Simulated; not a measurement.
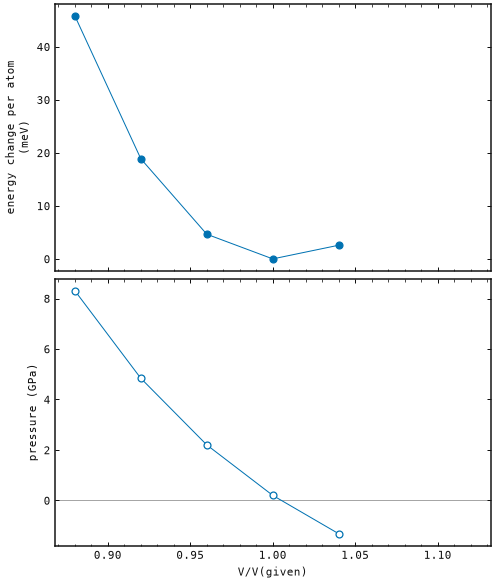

The figure shows the energy change per atom and pressure against V/V(given) for Zn, space group Fm-3m (No. 225).

Cell as given: a = 2.873 Å, b = 2.873 Å, c = 2.873 Å, α = 60.00°, β = 60.00°, γ = 60.00°; 1 atom.

Computed with an electronic-structure code: plane-wave DFT, scalar-relativistic PAW made under PBE with cores redone for the functional, no dispersion; the given relaxed cell is scaled uniformly, energy at zero smearing counts from the unscaled cell, pressure at the given Fermi-Dirac smearing is positive in compression. Level: BLYP, no spin polarisation.

```json
{"setting": "wave cutoff", "value": "420 eV"}
{"setting": "smearing width", "value": "0.1 eV"}
{"setting": "k mesh", "value": "15×15×15"}
```

V(given) is 16.76 Å³/atom.

The points at V/V(given) 1.08 and 1.12 are left out of the plot. What values does the calculation give there?

| V/V(given) | energy change per atom (meV) | pressure (GPa) |
| --- | --- | --- |
| 1.08 | 10.67 | −2.46 |
| 1.12 | 22.82 | −3.28 |

Timing: 7 timed runs behind this (BLYP equation of state) needed 0.75 to 1.4 s of wall time each (median 0.92 s), on 2 threads of Arm Neoverse V1. The hosts were shared with other jobs. The program was a development build.
